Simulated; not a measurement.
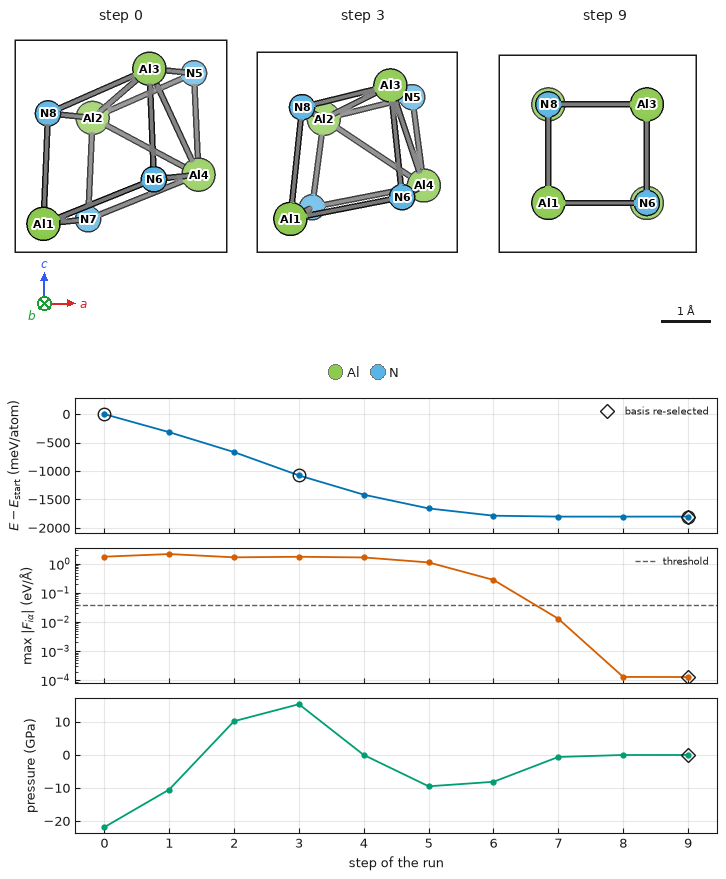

Frames of a relaxation of crystalline AlN (built on the FeSi (B20)_198 type) (coarse preliminary run), marked on the history of the run. Style: ball-and-stick. Shown: the cell of the calculation, along the b axis.

Case: FeSi (B20) type (P2_13, No. 198).

The calculation used an electronic-structure code, DFT r2SCAN, scalar-relativistic, plane waves, PAW.

The input:
```yaml
crystal:
  lattice:
    - [4.3405232937, 0.0, 0.0]
    - [0.0, 4.3405232937, 0.0]
    - [0.0, 0.0, 4.3405232937]
  atoms:
    - { symbol: Al, position: [0.134, 0.134, 0.134] }
    - { symbol: Al, position: [0.366, 0.866, 0.634] }
    - { symbol: Al, position: [0.634, 0.366, 0.866] }
    - { symbol: Al, position: [0.866, 0.634, 0.366] }
    - { symbol: "N", position: [0.8445, 0.8445, 0.8445] }
    - { symbol: "N", position: [0.6555, 0.1555, 0.3445] }
    - { symbol: "N", position: [0.3445, 0.6555, 0.1555] }
    - { symbol: "N", position: [0.1555, 0.3445, 0.6555] }
basis:
  ecutwfc: 500
kpoints:
  mp_grid: { grid: [4, 4, 4] }
hamiltonian:
  xc: r2scan
scf:
  occupations: { method: gaussian, width: 0.1 }
  lower_state_search: "off"
output:
  forces: true
  stress: true
  eigenvalues: true
relax:
  adjacent_minimum: "off"
  f_tol: 0.04
  max_steps: 70
  cell: { stress_tol: 0.4 }
```

Run as
```bash
dft run input.yaml --threads 1 --pin off --max-ram 3072MiB --backend cpu --events-out ev --progress --plain --runs-dir out
```

Describe the path.

Answer. The largest moves relative to the cell, 0.81 Å, are those of Al1, Al2, Al3 and Al4. Al1 goes along [1 1 1]. Largest moves by element: Al 0.81 Å, N 0.66 Å. The drawn cell changes as follows: a = b = c 4.341 → 4.038 Å (−7.0 %); the volume changes by −19.5 %. Among the contacts that change: Al1–N5 2.176 → 3.497 Å, Al1–N6 2.443 → 2.019 Å, Al1–N6 (another image) 2.271 → 2.019 Å, Al1–Al2 2.660 → 2.855 Å. Near contacts open: Al1–N5 (2.18 → 3.50 Å), Al2–N6 (2.18 → 3.50 Å), Al3–N7 (2.18 → 3.50 Å), Al4–N8 (2.18 → 3.50 Å). Bond angles that change, for instance: N5–Al3–N6 112.9° → 90.0°, Al2–N5–Al3 71.7° → 90.0°. The space group (tolerance 0.01 Å) goes from P2_13 (No. 198) to Fm-3m (No. 225). Over 8 accepted moves (9 points after the start) the energy falls by 1801 meV per atom. Largest force component: 1.8 eV/Å at the start, 0.00013 eV/Å at the end. Pressure: −21.85 GPa at the start and −0.02 GPa at the end. At 1 point the geometry stayed and the basis and grid were re-selected for the new cell (energy shift of 0.4 meV per atom at most each time). Energy changes below include the shifts from bases selected anew. From step 0 to 3: N atoms move most (0.49 Å), volume −15.8 %, energy −1078 meV per atom. From step 3 to 9: Al atoms move most (0.58 Å), volume −4.4 %, energy −724 meV per atom.

Run time: the r2SCAN cell relaxation behind this (8 atoms in its input) took 48 s (wall time) on one thread of Arm Neoverse V2, with a peak memory of 0.42 GiB. The host was shared with other jobs. The program was a development build.
